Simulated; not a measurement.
# Run report: RuS₂, band-structure calculation (part 2 of 2)

RuS₂ (Fm-3m, 3 atoms in the cell); DFT, PBE, PAW with the program's default frozen-core files, scalar-relativistic, no spin polarisation; cutoff 420 eV, 11×11×11 k-mesh, Fermi–Dirac smearing of 0.03 eV. It belongs to a series of runs on one base structure; here: PAW files in place of LAPW.

**File dos.tsv, continued**
```
3.600000	0.000000e0	3.400000e1
3.800000	0.000000e0	3.400000e1
4.000000	4.681772e-2	3.400133e1
4.200000	2.653925e-1	3.402798e1
4.400000	6.319928e-1	3.411327e1
4.600000	7.563990e-1	3.426337e1
4.800000	7.932267e-1	3.442053e1
5.000000	7.619457e-1	3.457424e1
5.200000	7.969047e-1	3.472978e1
5.400000	8.429562e-1	3.489401e1
5.600000	9.003304e-1	3.506651e1
5.800000	1.037176e0	3.526063e1
6.000000	9.122633e-1	3.545893e1
6.200000	9.295220e-1	3.565490e1
6.400000	6.390415e-1	3.580228e1
6.600000	4.330854e-1	3.590982e1
6.800000	2.256280e-1	3.597593e1
7.000000	2.731860e-2	3.600000e1
7.200000	0.000000e0	3.600000e1
7.400000	0.000000e0	3.600000e1
7.600000	0.000000e0	3.600000e1
7.800000	0.000000e0	3.600000e1
8.000000	0.000000e0	3.600000e1
```

**File rho_z.tsv**
```
# z_ang	rho[e/angstrom^3]
# format = dft-planar-average/11
# lattice	0.000000000	2.866641292	2.866641292
# lattice	2.866641292	0.000000000	2.866641292
# lattice	2.866641292	2.866641292	0.000000000
# sites	3
# site	44	0.000000000	0.000000000	0.000000000
# site	16	1.433320646	1.433320646	1.433320646
# site	16	4.299961938	4.299961938	4.299961938
0.000000	1.183574e0
0.135135	1.169139e0
0.270270	1.117431e0
0.405404	1.016987e0
0.540539	8.750041e-1
0.675674	7.184141e-1
0.810809	5.769644e-1
0.945943	4.694087e-1
1.081078	3.994111e-1
1.216213	3.581368e-1
1.351348	3.327026e-1
1.486482	3.137530e-1
1.621617	2.964547e-1
1.756752	2.800106e-1
1.891887	2.675177e-1
2.027021	2.628480e-1
2.162156	2.675177e-1
2.297291	2.800106e-1
2.432426	2.964547e-1
2.567561	3.137530e-1
2.702695	3.327026e-1
2.837830	3.581368e-1
2.972965	3.994111e-1
3.108100	4.694087e-1
3.243234	5.769644e-1
3.378369	7.184141e-1
3.513504	8.750041e-1
3.648639	1.016987e0
3.783773	1.117431e0
3.918908	1.169139e0
```

**File v_z.tsv**
```
# z_ang	v_es[eV]	v_tot[eV]
# format = dft-planar-average/11
# xc	pbe
# density_cutoff_ev	1680
# datasets	Ru=:simpson_from_first_knot:soft	S=:simpson_from_first_knot:soft
# lattice	0.000000000	2.866641292	2.866641292
# lattice	2.866641292	0.000000000	2.866641292
# lattice	2.866641292	2.866641292	0.000000000
# sites	3
# site	44	0.000000000	0.000000000	0.000000000
# site	16	1.433320646	1.433320646	1.433320646
# site	16	4.299961938	4.299961938	4.299961938
0.000000	-1.697701e0	-1.546667e1
0.135135	-1.623532e0	-1.536224e1
0.270270	-1.308972e0	-1.494376e1
0.405404	-5.947661e-1	-1.404894e1
0.540539	5.876760e-1	-1.263228e1
0.675674	2.144536e0	-1.077254e1
0.810809	3.835702e0	-8.675513e0
0.945943	5.390245e0	-6.623786e0
1.081078	6.634973e0	-4.817483e0
1.216213	7.578924e0	-3.318980e0
1.351348	8.410879e0	-2.022269e0
1.486482	9.312590e0	-7.135487e-1
1.621617	1.034071e1	6.758943e-1
1.756752	1.140254e1	1.981713e0
1.891887	1.225000e1	2.967945e0
2.027021	1.258223e1	3.354097e0
2.162156	1.225000e1	2.967945e0
2.297291	1.140254e1	1.981713e0
2.432426	1.034071e1	6.758943e-1
2.567561	9.312590e0	-7.135487e-1
2.702695	8.410879e0	-2.022269e0
2.837830	7.578924e0	-3.318980e0
2.972965	6.634973e0	-4.817483e0
3.108100	5.390245e0	-6.623786e0
3.243234	3.835702e0	-8.675513e0
3.378369	2.144536e0	-1.077254e1
3.513504	5.876760e-1	-1.263228e1
3.648639	-5.947661e-1	-1.404894e1
3.783773	-1.308972e0	-1.494376e1
3.918908	-1.623532e0	-1.536224e1
```

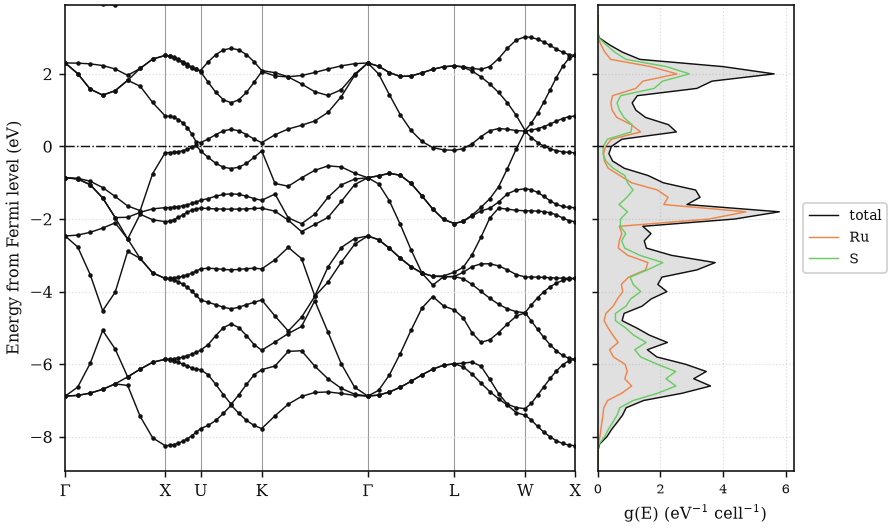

Band structure along Γ–X–U–K–Γ–L–W–X and density of states (projected on Löwdin-orthogonalised atomic shells), with energies from the Fermi level. Bands cross the Fermi level: a metal at this level of theory. The fall to zero at the top of the window marks the end of the computed bands.

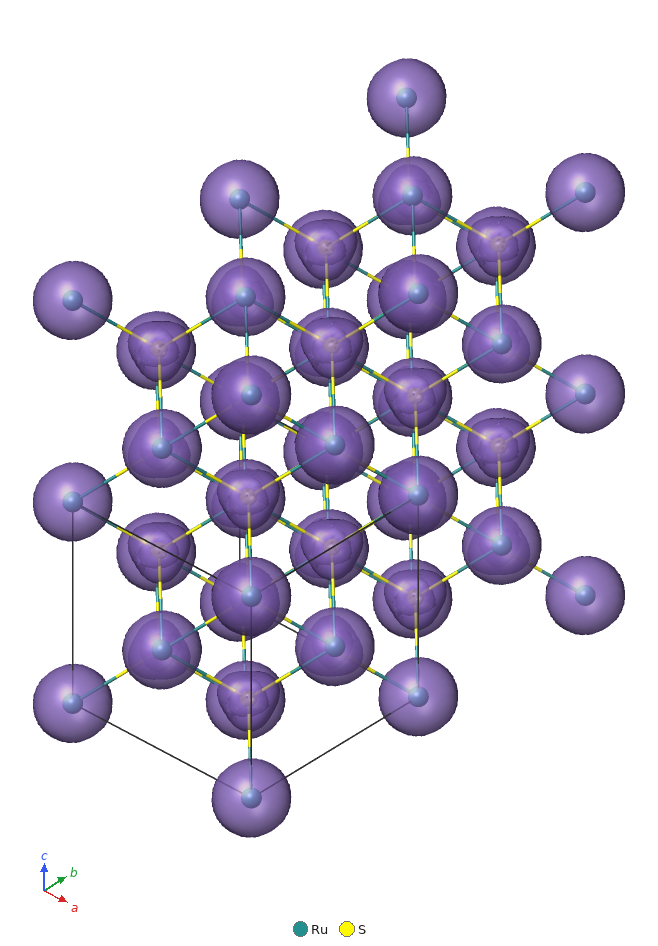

Isosurface of the valence electron density at 1 e/Å³ (purple), seen at an oblique angle. Sticks mark near contacts. The outline is the cell set on symmetry axes. At this value the density breaks into separate islands; it holds about 50 % of the electrons treated as valence (semicore included). It is pinched off along the Ru–S (2.48 Å) contacts. On the grid the lowest density along these lines, outside the cores, is 0.5 e/Å³ (Ru–S, 2.48 Å). In a PAW calculation such maps are meaningful between the atoms, not at the nuclei.

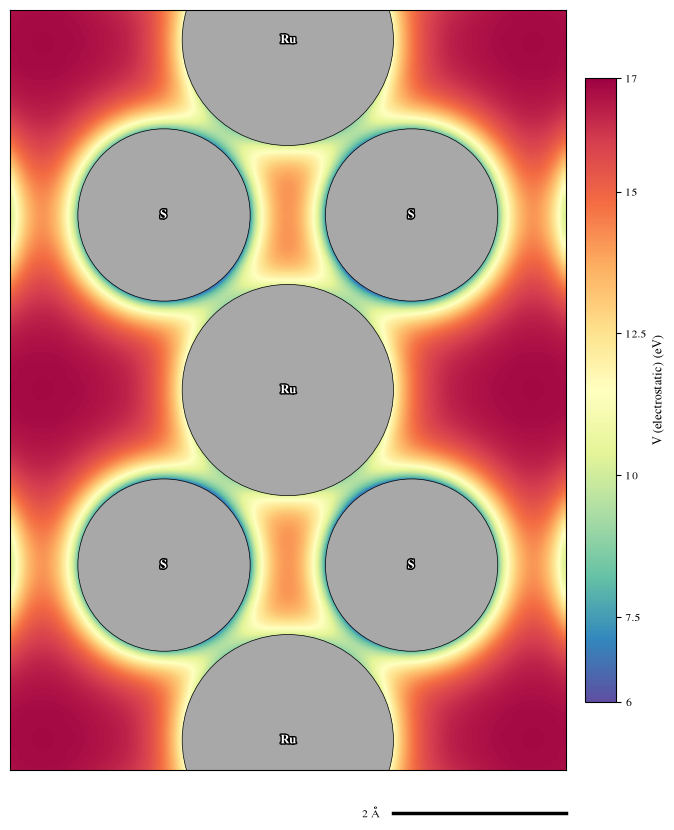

Electrostatic potential (local pseudopotential plus Hartree) felt by an electron on the (011) plane of the conventional cell. Grey discs, where drawn, cover atomic cores. Atoms in the plane: Ru and S. Outside the cores the potential energy rises away from the atoms and is highest about 2.5 Å from the nearest atoms; outside the discs it spans about 10 eV, and its zero is arbitrary.

The run was set up as follows.

**Input**
```yaml
crystal:
  lattice:
    - [0.0, 2.8666412919, 2.8666412919]
    - [2.8666412919, 0.0, 2.8666412919]
    - [2.8666412919, 2.8666412919, 0.0]
  atoms:
    - { symbol: Ru, position: [0.0, 0.0, 0.0] }
    - { symbol: S, position: [0.25, 0.25, 0.25] }
    - { symbol: S, position: [0.75, 0.75, 0.75] }
kpoints:
  mp_grid: { grid: [11, 11, 11] }
  band_path:
    path:
      - [0.0, 0.0, 0.0]
      - [0.5, 0.0, 0.5]
      - [0.625, 0.25, 0.625]
      - [0.375, 0.375, 0.75]
      - [0.0, 0.0, 0.0]
      - [0.5, 0.5, 0.5]
      - [0.5, 0.25, 0.75]
      - [0.5, 0.0, 0.5]
    npoints: 8
scf:
  occupations: { method: fermi_dirac, width: 0.03 }
hamiltonian:
  xc: pbe
  pseudopotentials: { kind: paw }
output:
  forces: true
  stress: true
  eigenvalues: true
  efg: { contact_densities: true }
  populations: true
  bader: true
  dos: { projected: true, de: 0.2, e_range: [-14, 8] }
  write_density: true
  write_potential: true
  elf: true
  volumetric_format: npy
```

Launched with:
```bash
dft run input.yaml --threads 1 --pin off --max-ram 3072MiB --backend cpu --events-out ev --progress --plain --runs-dir out
```

**Summary**

| quantity | value |
| --- | --- |
| outcome | converged |
| space group (tolerance 0.01 Å) | Fm-3m (225) |
| electrons treated | 28 |
| free energy | −7683.3277 eV |
| Fermi energy | 13.221 eV |
| pressure | 0.01 GPa |
| field gradient V_zz (10²¹ V/m²) | zero at all sites |
| electronic character | metal |
| largest force (length of the vector) | under 0.001 eV/Å |
| hardware | 1 thread of an Arm (aarch64) CPU, shared host |
| wall time | 17 s |
| peak memory | 0.45 GiB |

**Notes**

Warnings of the run: the field gradients leave out spin–orbit coupling.
